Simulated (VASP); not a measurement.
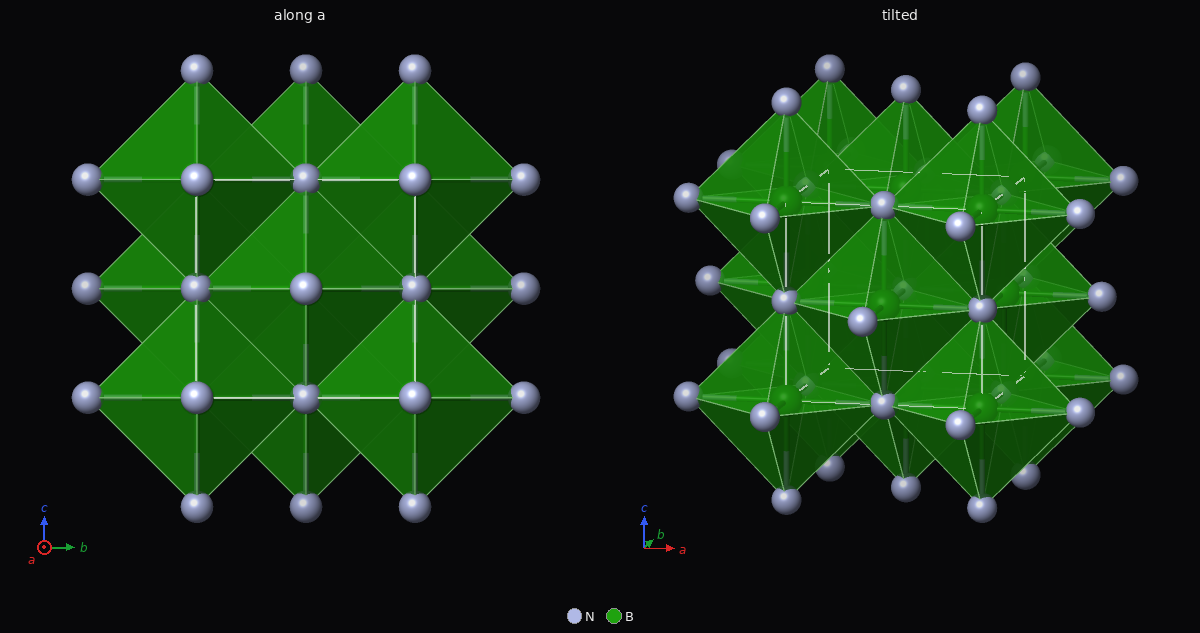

Shown here is a polyhedral view of the crystal, taken along the a axis and slightly off an axis. One drawn cell (a repeat of the simulation cell) is framed, with atoms on its boundary repeated. A few atoms beyond the faces are included.

BN, a = 3.49 Å, b = 3.49 Å, c = 3.49 Å, α = 90.00°, β = 90.00°, γ = 91.43°.

Computational set-up: DFT, r2SCAN, plane waves, PAW (VASP), a cutoff energy of 520 eV, k-points about 0.26 Å⁻¹ apart, Gaussian smearing of 0.01 eV.

How large a gap does the method give, if there is one?

Answer. A semiconductor at this level, with a gap of 1.07 eV, indirect; the smallest direct gap is 6.28 eV.

What is the computed pressure?

Answer. The computed pressure is 0.7 GPa (compressed: it would expand). The stress isn't hydrostatic: its largest component is 16.6 GPa in size.

It goes back to a structure type filled with these elements by a generator (whether the compound takes this form wasn't checked). The cell was then strained or its atoms displaced on purpose. It went into a calculation with VASP.

The r2SCAN single point behind this (2 atoms in its input) took 91 s of wall time on one MPI rank of Intel Xeon Platinum 8488C. Launch command: `mpirun -np 1 vasp_std`. The host was shared with other jobs, which can slow a run.
